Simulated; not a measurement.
# What a change does: single-point calculation on BN

System: BN (2 atoms in the cell).
Method of run A: DFT, r2SCAN, plane waves, PAW, no spin polarisation.

The structure was built on a prototype by a generator. The geometry comes from this level: r2SCAN. Text and figures count atoms from 1; the logs count them from 0 in places.

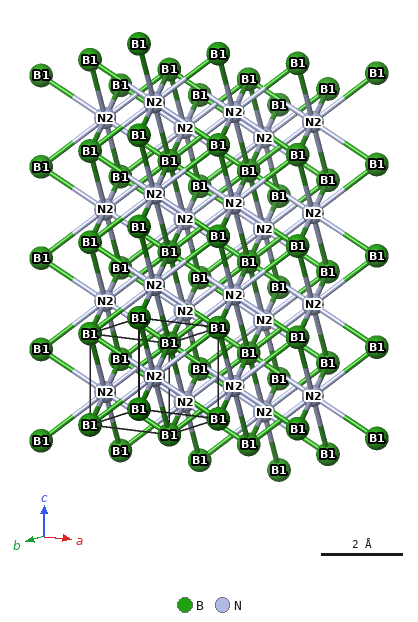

**Figure 1.** The input geometry (ball-and-stick view of the cell of the calculation, repeated 3 × 2 × 4, seen at an oblique angle; atoms are numbered from 1 in the order of the input). Near neighbours in the crystal (not all of them lie inside the picture): B has 8 N at 2.00 Å; N has 8 B at 2.00 Å.

Input file, run A:
```yaml
crystal:
  lattice:
    - [2.3148041895, 0.0, 0.0]
    - [0.0, 2.3148041895, 0.0]
    - [0.0, 0.0, 2.3148041895]
  atoms:
    - { symbol: B, position: [0.0, 0.0, 0.0] }
    - { symbol: "N", position: [0.5, 0.5, 0.5] }
kpoints:
  mp_grid: { grid: [8, 8, 8] }
hamiltonian:
  xc: r2scan
scf:
  occupations: { method: fermi_dirac, width: 0.02 }
  n_extra_bands: 4
output:
  forces: true
  stress: true
  eigenvalues: true
```

Command:
```bash
dft run input.yaml --threads 4 --pin off --max-ram 3686MiB --backend cpu --events-out ev --progress --plain --runs-dir out
```

Hardware: 4 threads of Arm Neoverse N1, 60 GiB of memory available, shared host.

Output, shortened to warnings, some set-up lines, iterations and results (run A):
```
Basis set: ecut = 500 eV, 305 PW (Γ), exchange–correlation on 72×72×72 points (64 copies of the dense FFT grid, shifted against one another)
Symmetry: 48 space group operations
k-points: 35 of 512
Initial density: superposition of atomic densities (neutral atoms: chi_scale 0, normalization atom), corrected by the library's trained network
[...]
SCF iter   1: F=—  HF=-535.883453 eV  |F-HF|=—  |Δ(HF+E_count)|=         —  Δρ=9.67e-3  dr2=7.54e-3  dr2_τ=6.76e-2  ethr=1.77e-3  ⟨swp⟩=5.0  Hψ=1876  notcnv=0
SCF iter   2: F=—  HF=-535.953497 eV  |F-HF|=—  |Δ(HF+E_count)|=   7.00e-2  Δρ=5.34e-3  dr2=1.33e-3  dr2_τ=1.14e-4  ethr=9.42e-5  ⟨swp⟩=2.0  Hψ=838  notcnv=0  defer=2
SCF iter   3: F=—  HF=-535.953658 eV  |F-HF|=—  |Δ(HF+E_count)|=   1.61e-4  Δρ=9.22e-4  dr2=9.11e-5  dr2_τ=3.15e-5  ethr=1.67e-5  ⟨swp⟩=2.5  Hψ=537  notcnv=0  defer=2
SCF iter   4: F=—  HF=-535.953658 eV  |F-HF|=—  |Δ(HF+E_count)|=   4.96e-7  Δρ=3.14e-4  dr2=1.35e-5  dr2_τ=1.50e-6  ethr=1.14e-6  ⟨swp⟩=2.1  Hψ=384  notcnv=0  defer=2
SCF iter   5: F=—  HF=-535.953655 eV  |F-HF|=—  |Δ(HF+E_count)|=   2.36e-6  Δρ=6.70e-5  dr2=2.71e-7  dr2_τ=2.06e-8  ethr=1.69e-7  ⟨swp⟩=1.9  Hψ=382  notcnv=0  defer=2
SCF iter   6: F=-535.953656 eV  HF=-535.953656 eV  |F-HF|=1.23e-8  |Δ(HF+E_count)|=   3.65e-7  Δρ=1.21e-5  dr2=8.26e-9  dr2_τ=4.74e-10  ethr=1.25e-9  ⟨swp⟩=5.2  Hψ=1388  …
SCF 1 converged in 6 iterations: F = -535.953656 eV  dr2 = 8.26e-9
SCF converged after 6 iterations
Free energy (F): -535.953656 eV
Harris-Foulkes:  -535.953656 eV  (|F-HF|=1.23e-8)
Internal energy: -535.952869 eV  (E = F + TS)
E sigma→0 (E₀):  -535.953263 eV
Entropy (-TS):   -0.000787 eV (-0.393 meV/atom)
Fermi energy:    12.821230 eV
--- Per-component energies (eV) ---
  E_band       = 33.370921
  E_kinetic    = 171.294566
  E_local      = -129.450879  (includes V_loc(G=0)·N_el)
  E_nonlocal   = 57.708610
  E_hartree    = 35.471892
  E_xc         = -88.794457
  E_vxc        = -124.046580  (∫ρ·V_xc dr)
  E_paw        = -207.257446  (= ΣΔE_a)
  E_vpaw       = -20.461950  (= ΣTr[D̂ρ^β])
  E_aug_tail   = 0.000016  (compensation charges beyond the density's cutoff)
  E_vtau       = 7.383355  (kinetic-family band-sum trace: ∫τ·v_τ [+ j·A + Jᵃ·Aᵃ] dr)
  E_ewald      = -374.877163
  E_core_change = -0.048007  (= ΣΔE_core)
  E_smearing   = -0.000787  (= −TS)
  E_closure    = -0.000000  (closes the sum)
  Σ components = -535.953656   (vs F -535.953656, Δ=0.00e0)
--- Forces (eV/Å), atoms counted from 1 ---
  atom   1  B     -0.00000000     0.00000000     0.00000000
  atom   2  N      0.00000000    -0.00000000     0.00000000
  max |Σ_I F_I| component: 6.95e-30 eV/Å
--- Stress (GPa, compression-positive) ---
       -0.812763       0.000000      -0.000000
       -0.000000      -0.812763       0.000000
       -0.000000      -0.000000      -0.812763
  P = ⅓ Tr σ = -0.8128 GPa (-8.128 kbar)
```

Run B used a changed input.

The two runs side by side:

```csv
quantity,run A,run B
outcome,converged,converged
free energy per atom (eV),−267.9768,−267.9778
gap on the mesh (eV),0.00,0.00
pressure (GPa),−0.81,−0.84
largest force (eV/Å),0.000,0.000
SCF iterations,6,6
irreducible k-points,35,35
plane waves at Γ,305,437
wall time (shared host),0.79 s,0.85 s
```

What was changed in the input?

The change (lines with − go, lines with + come):
```diff
+basis:
+  ecutwfc: 600
```

The free energy of run B is 0.9 meV per atom lower, which measures how much it depends on this numerical setting. More plane waves can only lower the energy of a fixed Hamiltonian, so the higher cutoff gives the lower value. The number of SCF iterations is the same. The plane waves at Γ go from 305 to 437.

Output, shortened to warnings, some set-up lines, iterations and results (run B):
```
Basis set: ecut = 600 eV, 437 PW (Γ), exchange–correlation on 80×80×80 points (64 copies of the dense FFT grid, shifted against one another)
Symmetry: 48 space group operations
k-points: 35 of 512
Initial density: superposition of atomic densities (neutral atoms: chi_scale 0, normalization atom), corrected by the library's trained network
[...]
SCF iter   1: F=—  HF=-535.885226 eV  |F-HF|=—  |Δ(HF+E_count)|=         —  Δρ=9.86e-3  dr2=7.62e-3  dr2_τ=6.76e-2  ethr=1.77e-3  ⟨swp⟩=5.1  Hψ=1883  notcnv=0
SCF iter   2: F=—  HF=-535.955362 eV  |F-HF|=—  |Δ(HF+E_count)|=   7.01e-2  Δρ=5.44e-3  dr2=1.35e-3  dr2_τ=9.90e-5  ethr=9.53e-5  ⟨swp⟩=2.0  Hψ=838  notcnv=0  defer=2
SCF iter   3: F=—  HF=-535.955511 eV  |F-HF|=—  |Δ(HF+E_count)|=   1.49e-4  Δρ=9.30e-4  dr2=9.09e-5  dr2_τ=3.26e-5  ethr=1.69e-5  ⟨swp⟩=2.6  Hψ=541  notcnv=0  defer=2
SCF iter   4: F=—  HF=-535.955509 eV  |F-HF|=—  |Δ(HF+E_count)|=   2.72e-6  Δρ=3.16e-4  dr2=1.36e-5  dr2_τ=1.46e-6  ethr=1.14e-6  ⟨swp⟩=2.1  Hψ=386  notcnv=0  defer=2
SCF iter   5: F=—  HF=-535.955506 eV  |F-HF|=—  |Δ(HF+E_count)|=   2.39e-6  Δρ=6.81e-5  dr2=2.76e-7  dr2_τ=2.14e-8  ethr=1.70e-7  ⟨swp⟩=2.0  Hψ=383  notcnv=0  defer=2
SCF iter   6: F=-535.955507 eV  HF=-535.955507 eV  |F-HF|=1.50e-8  |Δ(HF+E_count)|=   3.79e-7  Δρ=1.29e-5  dr2=8.86e-9  dr2_τ=5.95e-10  ethr=1.25e-9  ⟨swp⟩=5.1  Hψ=1376  …
SCF 1 converged in 6 iterations: F = -535.955507 eV  dr2 = 8.86e-9
SCF converged after 6 iterations
Free energy (F): -535.955507 eV
Harris-Foulkes:  -535.955507 eV  (|F-HF|=1.50e-8)
Internal energy: -535.954720 eV  (E = F + TS)
E sigma→0 (E₀):  -535.955113 eV
Entropy (-TS):   -0.000787 eV (-0.393 meV/atom)
Fermi energy:    12.820738 eV
--- Per-component energies (eV) ---
  E_band       = 33.368784
  E_kinetic    = 171.340341
  E_local      = -129.458695  (includes V_loc(G=0)·N_el)
  E_nonlocal   = 57.669406
  E_hartree    = 35.474518
  E_xc         = -88.807712
  E_vxc        = -124.066579  (∫ρ·V_xc dr)
  E_paw        = -207.247418  (= ΣΔE_a)
  E_vpaw       = -20.450673  (= ΣTr[D̂ρ^β])
  E_aug_tail   = 0.000010  (compensation charges beyond the density's cutoff)
  E_vtau       = 7.385981  (kinetic-family band-sum trace: ∫τ·v_τ [+ j·A + Jᵃ·Aᵃ] dr)
  E_ewald      = -374.877163
  E_core_change = -0.048007  (= ΣΔE_core)
  E_smearing   = -0.000787  (= −TS)
  E_closure    = -0.000000  (closes the sum)
  Σ components = -535.955507   (vs F -535.955507, Δ=0.00e0)
--- Forces (eV/Å), atoms counted from 1 ---
  atom   1  B     -0.00000000     0.00000000     0.00000000
  atom   2  N      0.00000000    -0.00000000     0.00000000
  max |Σ_I F_I| component: 8.68e-30 eV/Å
--- Stress (GPa, compression-positive) ---
       -0.840970       0.000000       0.000000
        0.000000      -0.840970      -0.000000
        0.000000       0.000000      -0.840970
  P = ⅓ Tr σ = -0.8410 GPa (-8.410 kbar)
```
